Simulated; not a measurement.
**128-atom supercell of rocksalt BaO**

Wanted: energy, pressure and frontier levels of the defect-free cell (PBEsol, HSE06 and r²SCAN).

Program: an electronic-structure code, PAW, plane waves. These are calculated values, not measurements.

### 1 The starting cell

128 atoms (64 O, 64 Ba); a = 15.529 Å, b = 15.529 Å, c = 15.529 Å, α = 60.00°, β = 60.00°, γ = 60.00°.

The runs, in order: (2) PBEsol single point at the Γ point alone, on 1 × NVIDIA GB300 Max-Q with 8 threads of Arm Neoverse-V2; (3) HSE06 single point at the Γ point alone, on 1 × NVIDIA GB300 Max-Q with 8 threads of Arm Neoverse-V2; (4) r²SCAN single point at the Γ point alone, on 1 × NVIDIA GB300 Max-Q with 8 threads of Arm Neoverse-V2.

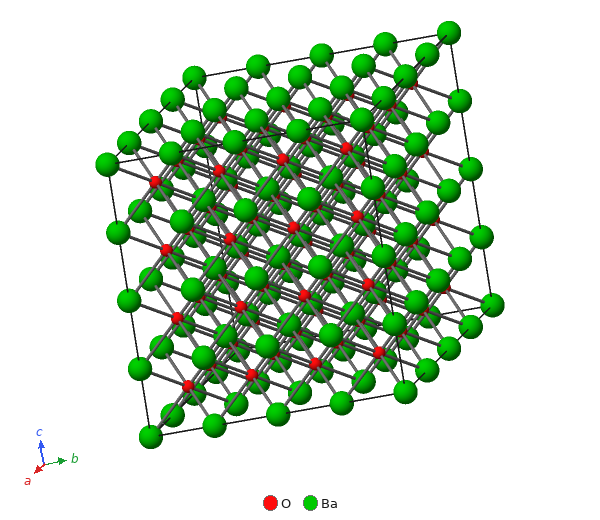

Start, viewed slightly off an axis; oxygen red, barium green. Atoms on faces are repeated.

### 2 Single point with PBEsol

Contents of in.yaml:

```yaml
crystal:
  lattice:
    - [0.000000, 10.980756, 10.980756]
    - [10.980756, 0.000000, 10.980756]
    - [10.980756, 10.980756, 0.000000]
  atoms:
    - { symbol: O, position: [0.375000, 0.125000, 0.125000] }
    - { symbol: O, position: [0.875000, 0.125000, 0.125000] }
    - { symbol: O, position: [0.125000, 0.375000, 0.375000] }
    - { symbol: O, position: [0.375000, 0.625000, 0.125000] }
    - { symbol: O, position: [0.375000, 0.125000, 0.625000] }
    - { symbol: O, position: [0.625000, 0.375000, 0.375000] }
    - { symbol: O, position: [0.875000, 0.625000, 0.125000] }
    - { symbol: O, position: [0.875000, 0.125000, 0.625000] }
    - { symbol: O, position: [0.125000, 0.875000, 0.375000] }
    - { symbol: O, position: [0.125000, 0.375000, 0.875000] }
    - { symbol: O, position: [0.375000, 0.625000, 0.625000] }
    - { symbol: O, position: [0.625000, 0.875000, 0.375000] }
    - { symbol: O, position: [0.625000, 0.375000, 0.875000] }
    - { symbol: O, position: [0.875000, 0.625000, 0.625000] }
    - { symbol: O, position: [0.125000, 0.875000, 0.875000] }
    - { symbol: O, position: [0.625000, 0.875000, 0.875000] }
    - { symbol: O, position: [0.125000, 0.375000, 0.125000] }
    - { symbol: O, position: [0.375000, 0.125000, 0.375000] }
    - { symbol: O, position: [0.625000, 0.375000, 0.125000] }
    - { symbol: O, position: [0.875000, 0.125000, 0.375000] }
    - { symbol: O, position: [0.125000, 0.875000, 0.125000] }
    - { symbol: O, position: [0.125000, 0.375000, 0.625000] }
    - { symbol: O, position: [0.375000, 0.625000, 0.375000] }
    - { symbol: O, position: [0.625000, 0.875000, 0.125000] }
    - { symbol: O, position: [0.375000, 0.125000, 0.875000] }
    - { symbol: O, position: [0.625000, 0.375000, 0.625000] }
    - { symbol: O, position: [0.875000, 0.625000, 0.375000] }
    - { symbol: O, position: [0.875000, 0.125000, 0.875000] }
    - { symbol: O, position: [0.125000, 0.875000, 0.625000] }
    - { symbol: O, position: [0.375000, 0.625000, 0.875000] }
    - { symbol: O, position: [0.625000, 0.875000, 0.625000] }
    - { symbol: O, position: [0.875000, 0.625000, 0.875000] }
    - { symbol: O, position: [0.125000, 0.125000, 0.375000] }
    - { symbol: O, position: [0.375000, 0.375000, 0.125000] }
    - { symbol: O, position: [0.625000, 0.125000, 0.375000] }
    - { symbol: O, position: [0.875000, 0.375000, 0.125000] }
    - { symbol: O, position: [0.125000, 0.625000, 0.375000] }
    - { symbol: O, position: [0.375000, 0.875000, 0.125000] }
    - { symbol: O, position: [0.125000, 0.125000, 0.875000] }
    - { symbol: O, position: [0.375000, 0.375000, 0.625000] }
    - { symbol: O, position: [0.625000, 0.625000, 0.375000] }
    - { symbol: O, position: [0.875000, 0.875000, 0.125000] }
    - { symbol: O, position: [0.625000, 0.125000, 0.875000] }
    - { symbol: O, position: [0.875000, 0.375000, 0.625000] }
    - { symbol: O, position: [0.125000, 0.625000, 0.875000] }
    - { symbol: O, position: [0.375000, 0.875000, 0.625000] }
    - { symbol: O, position: [0.625000, 0.625000, 0.875000] }
    - { symbol: O, position: [0.875000, 0.875000, 0.625000] }
    - { symbol: O, position: [0.125000, 0.125000, 0.125000] }
    - { symbol: O, position: [0.625000, 0.125000, 0.125000] }
    - { symbol: O, position: [0.125000, 0.625000, 0.125000] }
    - { symbol: O, position: [0.125000, 0.125000, 0.625000] }
    - { symbol: O, position: [0.375000, 0.375000, 0.375000] }
    - { symbol: O, position: [0.625000, 0.625000, 0.125000] }
    - { symbol: O, position: [0.625000, 0.125000, 0.625000] }
    - { symbol: O, position: [0.875000, 0.375000, 0.375000] }
    - { symbol: O, position: [0.125000, 0.625000, 0.625000] }
    - { symbol: O, position: [0.375000, 0.875000, 0.375000] }
    - { symbol: O, position: [0.375000, 0.375000, 0.875000] }
    - { symbol: O, position: [0.625000, 0.625000, 0.625000] }
    - { symbol: O, position: [0.875000, 0.875000, 0.375000] }
    - { symbol: O, position: [0.875000, 0.375000, 0.875000] }
    - { symbol: O, position: [0.375000, 0.875000, 0.875000] }
    - { symbol: O, position: [0.875000, 0.875000, 0.875000] }
    - { symbol: Ba, position: [0.000000, 0.000000, 0.000000] }
    - { symbol: Ba, position: [0.500000, 0.000000, 0.000000] }
    - { symbol: Ba, position: [0.000000, 0.500000, 0.000000] }
    - { symbol: Ba, position: [0.000000, 0.000000, 0.500000] }
    - { symbol: Ba, position: [0.250000, 0.250000, 0.250000] }
    - { symbol: Ba, position: [0.500000, 0.500000, 0.000000] }
    - { symbol: Ba, position: [0.500000, 0.000000, 0.500000] }
    - { symbol: Ba, position: [0.750000, 0.250000, 0.250000] }
    - { symbol: Ba, position: [0.000000, 0.500000, 0.500000] }
    - { symbol: Ba, position: [0.250000, 0.750000, 0.250000] }
    - { symbol: Ba, position: [0.250000, 0.250000, 0.750000] }
    - { symbol: Ba, position: [0.500000, 0.500000, 0.500000] }
    - { symbol: Ba, position: [0.750000, 0.750000, 0.250000] }
    - { symbol: Ba, position: [0.750000, 0.250000, 0.750000] }
    - { symbol: Ba, position: [0.250000, 0.750000, 0.750000] }
    - { symbol: Ba, position: [0.750000, 0.750000, 0.750000] }
    - { symbol: Ba, position: [0.000000, 0.000000, 0.250000] }
    - { symbol: Ba, position: [0.250000, 0.250000, 0.000000] }
    - { symbol: Ba, position: [0.500000, 0.000000, 0.250000] }
    - { symbol: Ba, position: [0.750000, 0.250000, 0.000000] }
    - { symbol: Ba, position: [0.000000, 0.500000, 0.250000] }
    - { symbol: Ba, position: [0.250000, 0.750000, 0.000000] }
    - { symbol: Ba, position: [0.000000, 0.000000, 0.750000] }
    - { symbol: Ba, position: [0.250000, 0.250000, 0.500000] }
    - { symbol: Ba, position: [0.500000, 0.500000, 0.250000] }
    - { symbol: Ba, position: [0.750000, 0.750000, 0.000000] }
    - { symbol: Ba, position: [0.500000, 0.000000, 0.750000] }
    - { symbol: Ba, position: [0.750000, 0.250000, 0.500000] }
    - { symbol: Ba, position: [0.000000, 0.500000, 0.750000] }
    - { symbol: Ba, position: [0.250000, 0.750000, 0.500000] }
    - { symbol: Ba, position: [0.500000, 0.500000, 0.750000] }
    - { symbol: Ba, position: [0.750000, 0.750000, 0.500000] }
    - { symbol: Ba, position: [0.000000, 0.250000, 0.000000] }
    - { symbol: Ba, position: [0.250000, 0.000000, 0.250000] }
    - { symbol: Ba, position: [0.500000, 0.250000, 0.000000] }
    - { symbol: Ba, position: [0.750000, 0.000000, 0.250000] }
    - { symbol: Ba, position: [0.000000, 0.750000, 0.000000] }
    - { symbol: Ba, position: [0.000000, 0.250000, 0.500000] }
    - { symbol: Ba, position: [0.250000, 0.500000, 0.250000] }
    - { symbol: Ba, position: [0.500000, 0.750000, 0.000000] }
    - { symbol: Ba, position: [0.250000, 0.000000, 0.750000] }
    - { symbol: Ba, position: [0.500000, 0.250000, 0.500000] }
    - { symbol: Ba, position: [0.750000, 0.500000, 0.250000] }
    - { symbol: Ba, position: [0.750000, 0.000000, 0.750000] }
    - { symbol: Ba, position: [0.000000, 0.750000, 0.500000] }
    - { symbol: Ba, position: [0.250000, 0.500000, 0.750000] }
    - { symbol: Ba, position: [0.500000, 0.750000, 0.500000] }
    - { symbol: Ba, position: [0.750000, 0.500000, 0.750000] }
    - { symbol: Ba, position: [0.250000, 0.000000, 0.000000] }
    - { symbol: Ba, position: [0.750000, 0.000000, 0.000000] }
    - { symbol: Ba, position: [0.000000, 0.250000, 0.250000] }
    - { symbol: Ba, position: [0.250000, 0.500000, 0.000000] }
    - { symbol: Ba, position: [0.250000, 0.000000, 0.500000] }
    - { symbol: Ba, position: [0.500000, 0.250000, 0.250000] }
    - { symbol: Ba, position: [0.750000, 0.500000, 0.000000] }
    - { symbol: Ba, position: [0.750000, 0.000000, 0.500000] }
    - { symbol: Ba, position: [0.000000, 0.750000, 0.250000] }
    - { symbol: Ba, position: [0.000000, 0.250000, 0.750000] }
    - { symbol: Ba, position: [0.250000, 0.500000, 0.500000] }
    - { symbol: Ba, position: [0.500000, 0.750000, 0.250000] }
    - { symbol: Ba, position: [0.500000, 0.250000, 0.750000] }
    - { symbol: Ba, position: [0.750000, 0.500000, 0.500000] }
    - { symbol: Ba, position: [0.000000, 0.750000, 0.750000] }
    - { symbol: Ba, position: [0.500000, 0.750000, 0.750000] }
kpoints:
  mp_grid: { grid: [1, 1, 1] }
hamiltonian:
  xc: pbesol
scf:
  occupations: { method: fermi_dirac, width: 0.01 }
output:
  forces: true
  eigenvalues: true
  stress: true
  populations: true
  eigenstates: { kpoints: [[0, 0, 0]], e_range: [-6.0, 6.0], localisation: true }
```

The run is started by

```sh
$ dft run in.yaml --threads 8 --pin off --max-ram 118750MiB --runs-dir r --events-out ev --progress --plain --backend cuda --devices 0,
```

Standard output:

```text
Pseudopotentials: kind: paw
Functional definition: PBEsol
  exchange = pbesol_x
  correlation = pbesol_c
Crystal: 128 atoms, lattice volume = 2648.053 Å³
Basis set: ecut = 420 eV, 51493 PW (Γ), exchange–correlation on 216×216×216 points (8 copies of the dense FFT grid, shifted against one another)
Bands: 640, of which v1, the nominal top of the filled ones, is band 512 counted from 1 (511 counted from 0)
Symmetry: 3072 space group operations
Space group: Fm-3m (ITA 225), of the structure as read, at distance tolerance 1.4e-4 Å
k-points: 1
Non-local potential: O, projectors of the file, l = 0: 2, l = 1: 2, l = 2: 1
Non-local potential: Ba, projectors of the file, l = 0: 3, l = 1: 2, l = 2: 2, l = 3: 2
PAW form: soft (Blöchl's): semilocal exchange-correlation on the pseudo side does not see the compensation charge
PAW frozen core: O, regenerated for the run's functional, and the local potential with it (the file was generated under x = pbe(κ = 0.804, μ = 0.2195149727645171), c = pbe(β = 0.06672455060314922))
PAW frozen core: Ba, regenerated for the run's functional, and the local potential with it (the file was generated under x = pbe(κ = 0.804, μ = 0.2195149727645171), c = pbe(β = 0.06672455060314922))
PAW one-centre angular grid: O, 110 points (default); XC on 64 Gauss nodes
PAW one-centre angular grid: Ba, 194 points (default); XC on 64 Gauss nodes
Initial density: superposition of atomic densities (neutral atoms: chi_scale 0, normalization atom), corrected by the library's trained network
Initial wavefunctions: pseudopotential atomic-orbital guess
Functional: x = pbesol(κ = 0.804, μ = 0.12345679012345678), c = pbesol(β = 0.046)
SCF iter   1: F=—  HF=-411270.529822 eV  |F-HF|=—  |Δ(HF+E_count)|=         —  Δρ=1.42e-2  dr2=5.32e0  ethr=1.77e-3  ⟨swp⟩=9.0  Hψ=3359  notcnv=0  defer=22
preconditioner: auto → Resta (q_TF=auto, 2.329 Å⁻¹)  ε∞=4.3  [insulator: Δε(μ)=1.611 eV  Ē_g=11.865 eV  σ=0.010 eV  W_gap=1.00  n_scr=536 (ndim 8)  ℏωp=21.6 eV  f_vac=0.000  D(μ)=0.00/eV (n_scr^D=0)  ε∞_Penn≈4.3]
SCF iter   2: F=—  HF=-411269.469822 eV  |F-HF|=—  |Δ(HF+E_count)|=    1.06e0  Δρ=1.89e-3  dr2=1.28e-1  ethr=5.20e-4  ⟨swp⟩=2.0  Hψ=918  notcnv=0  defer=118
SCF iter   3: F=—  HF=-411269.459206 eV  |F-HF|=—  |Δ(HF+E_count)|=   1.06e-2  Δρ=8.80e-4  dr2=1.57e-2  ethr=1.25e-5  ⟨swp⟩=2.0  Hψ=722  notcnv=0  defer=119
SCF iter   4: F=—  HF=-411269.460150 eV  |F-HF|=—  |Δ(HF+E_count)|=   9.44e-4  Δρ=1.24e-4  dr2=5.05e-4  ethr=1.53e-6  ⟨swp⟩=2.0  Hψ=988  notcnv=0  defer=119
SCF iter   5: F=—  HF=-411269.459747 eV  |F-HF|=—  |Δ(HF+E_count)|=   4.03e-4  Δρ=3.58e-5  dr2=3.49e-5  ethr=4.94e-8  ⟨swp⟩=2.0  Hψ=1033  notcnv=0  defer=119
SCF iter   6: F=—  HF=-411269.463012 eV  |F-HF|=—  |Δ(HF+E_count)|=   3.26e-3  Δρ=4.52e-6  dr2=5.66e-7  ethr=3.40e-9  ⟨swp⟩=2.0  Hψ=713  notcnv=0  defer=119
SCF iter   7: F=-411269.463013 eV  HF=-411269.463013 eV  |F-HF|=2.27e-9  |Δ(HF+E_count)|=   4.24e-7  Δρ=3.74e-7  dr2=2.92e-9  ethr=9.77e-12  ⟨swp⟩=17.0  Hψ=4844  notcnv=0
SCF 1 converged in 7 iterations: F = -411269.463013 eV  dr2 = 2.92e-9
NSCF: frozen V_eff on 1 k-points
SCF converged after 7 iterations
Free energy (F): -411269.463013 eV
Harris-Foulkes:  -411269.463013 eV  (|F-HF|=2.27e-9)
Internal energy: -411269.463013 eV  (E = F + TS)
E sigma→0 (E₀):  -411269.463013 eV
Fermi energy:    9.707497 eV
--- Per-component energies (eV) ---
  E_band       = -736.867669
  E_kinetic    = 22061.866303
  E_local      = -35190.054463  (includes V_loc(G=0)·N_el)
  E_nonlocal   = 6829.665548
  E_hartree    = 12496.824793
  E_xc         = -15463.717526
  E_vxc        = -14821.517977  (∫ρ·V_xc dr)
  E_paw        = -338709.559310  (= ΣΔE_a)
  E_vpaw       = -4610.633628  (= ΣTr[D̂ρ^β])
  E_aug_tail   = 0.152872  (compensation charges beyond the density's cutoff)
  E_ewald      = -63306.591376
  E_core_change = 11.950147  (= ΣΔE_core)
  E_smearing   = -0.000000  (= −TS)
  E_closure    = -0.000000  (closes the sum)
  Σ components = -411269.463013   (vs F -411269.463013, Δ=0.00e0)
--- Forces (eV/Å), atoms counted from 1 ---
  atom   1  O     -0.00000000     0.00000000    -0.00000000
  atom   2  O     -0.00000000     0.00000000    -0.00000000
  atom   3  O     -0.00000000     0.00000000    -0.00000000
  atom   4  O     -0.00000000     0.00000000    -0.00000000
  atom   5  O      0.00000000     0.00000000    -0.00000000
  atom   6  O     -0.00000000    -0.00000000    -0.00000000
  atom   7  O      0.00000000    -0.00000000     0.00000000
  atom   8  O     -0.00000000    -0.00000000    -0.00000000
[... 120 atoms left out ...]
  max |Σ_I F_I| component: 1.32e-23 eV/Å
--- Stress (GPa, compression-positive) ---
       -0.006951       0.000000       0.000000
        0.000000      -0.006951      -0.000000
        0.000000      -0.000000      -0.006951
  P = ⅓ Tr σ = -0.0070 GPa (-0.070 kbar)
--- Band table (eV) ---
  k-point 0: bands = [... 500 lower levels ..., "8.5467", "8.5467", "8.5467", "8.5467", "8.5467", "8.5467", "8.5467", "8.5467", "8.5467", "8.7903", "8.7903", "8.7903", "10.6247", "10.6247", "10.6247", "11.6086", "11.6086", "11.6086", "11.6086", "11.6086", "11.6086", "12.2556", "12.2556", "12.2556", ... 116 higher levels ...]
--- Löwdin populations: 128 sites ---
  site symbol       q [e]
     0      O      7.3248
     1      O      7.3248
[... 126 atoms left out ...]
  spilling = 0.023345 (of n_electrons = 1024.000000)
```

Run time: 7.6 s. Hardware: 1 × NVIDIA GB300 Max-Q with 8 threads of Arm Neoverse-V2, shared host; peak host memory 3 GiB.

At the Γ point alone the filled levels end at 8.790 eV and the empty ones begin at 10.625 eV, a spacing of 1.83 eV.

Frontier states and how far they spread:

```
level (eV)  spin  filling  atoms sharing it  main element  its share  largest atom
     -0.24  both     2.00              61.8             O       0.86             –
     -0.24  both     2.00              62.3             O       0.86             –
      0.00  both     2.00              83.7             O       0.86             –
      0.00  both     2.00              83.7             O       0.86             –
      0.00  both     2.00              83.7             O       0.86             –
      1.83  both     0.00             119.3            Ba       0.63             –
      1.83  both     0.00             119.3            Ba       0.63             –
      1.83  both     0.00             119.3            Ba       0.63             –
```

### 3 HSE06 single point

in.yaml: that of step 2 with these lines changed.

```diff
@@ -137,3 +137,3 @@
 hamiltonian:
-  xc: pbesol
+  xc: hse06
 scf:
@@ -143,3 +143,2 @@
   eigenvalues: true
-  stress: true
   populations: true
```

The run is started by

```sh
$ dft run in.yaml --threads 8 --pin off --max-ram 118750MiB --runs-dir r --events-out ev --progress --plain --backend cuda --devices 0,
```

The log of this run was not kept. Its report gave:

```
                   item            value
            plane waves            51493
               k points                1
                  bands              640
              electrons             1024
         SCF iterations               17
   outer exchange loops                2
       free energy (eV)     -417542.7783
E at zero smearing (eV)     -417542.7783
      Fermi energy (eV)            9.622
   largest force (eV/Å)  0.000 on atom 1
```

Wall time 2.9 min (1 × NVIDIA GB300 Max-Q with 8 threads of Arm Neoverse-V2, shared host); peak host memory 11 GiB.

Spacing of the frontier levels at the Γ point alone: 3.22 eV (8.013 to 11.231 eV).

Frontier states and how far they spread:

```
level (eV)  spin  filling  atoms sharing it  main element  its share  largest atom
     -0.25  both     2.00              63.4             O       0.86             –
     -0.25  both     2.00              77.2             O       0.86             –
      0.00  both     2.00              84.5             O       0.86             –
      0.00  both     2.00              84.5             O       0.86             –
      0.00  both     2.00              84.5             O       0.86             –
      3.22  both     0.00             119.4            Ba       0.63             –
      3.22  both     0.00             119.4            Ba       0.63             –
      3.22  both     0.00             119.4            Ba       0.63             –
```

### 4 r²SCAN on the same atoms

in.yaml: that of step 3 with these lines changed.

```diff
@@ -137,3 +137,3 @@
 hamiltonian:
-  xc: hse06
+  xc: r2scan
 scf:
```

The run is started by

```sh
$ dft run in.yaml --threads 8 --pin off --max-ram 118750MiB --runs-dir r --events-out ev --progress --plain --backend cuda --devices 0,
```

The log of this run was not kept. Its report gave:

```
                   item            value
            plane waves            67097
               k points                1
                  bands              640
              electrons             1024
         SCF iterations                8
       free energy (eV)     -418300.8712
E at zero smearing (eV)     -418300.8712
      Fermi energy (eV)            9.862
   largest force (eV/Å)  0.000 on atom 1
```

Run time: 13 s. Hardware: 1 × NVIDIA GB300 Max-Q with 8 threads of Arm Neoverse-V2, shared host; peak host memory 7.4 GiB.

At the Γ point alone the filled levels end at 8.726 eV and the empty ones begin at 10.998 eV, a spacing of 2.27 eV.

The states next to the gap (eigenstates.tsv), from the top filled level:

```
level (eV)  spin  filling  atoms sharing it  main element  its share  largest atom
     -0.24  both     2.00              50.3             O       0.86             –
     -0.24  both     2.00              52.6             O       0.86             –
      0.00  both     2.00              82.7             O       0.87             –
      0.00  both     2.00              82.7             O       0.87             –
      0.00  both     2.00              82.7             O       0.87             –
      2.27  both     0.00             118.7            Ba       0.64             –
      2.27  both     0.00             118.7            Ba       0.64             –
      2.27  both     0.00             118.7            Ba       0.64             –
```

### 5 Outcome

```
 level           time  top filled to lowest empty (eV)  energy (eV/atom)  pressure (GPa)
PBEsol    7.6 s (GPU)                             1.83        -3213.0427           -0.01
 HSE06  2.9 min (GPU)                             3.22        -3262.0530               -
r²SCAN     13 s (GPU)                             2.27        -3267.9756               -
```

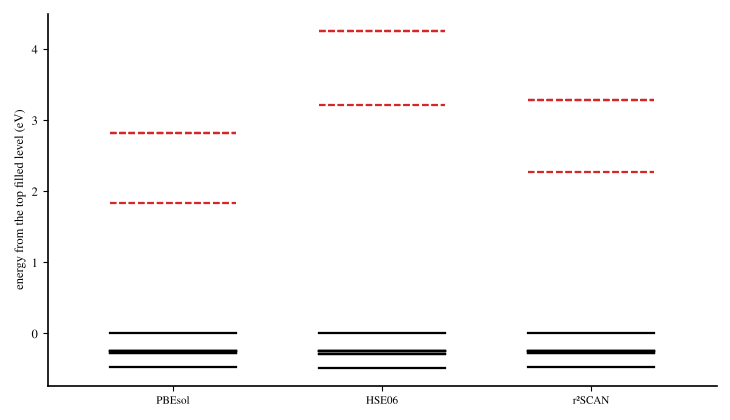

Levels near the gap by PBEsol, HSE06, r²SCAN: filled black, empty red and dashed.

**Reading.** At the same k points, PBEsol gives a spacing 1.38 eV smaller and r²SCAN gives a spacing 0.95 eV smaller than the 3.22 eV of HSE06. Exact exchange costs time: HSE06 ran about 23 times as long as PBEsol on the same kind of device. With one k point the spacing samples only the states that fold onto it, so it can exceed the gap over the zone.
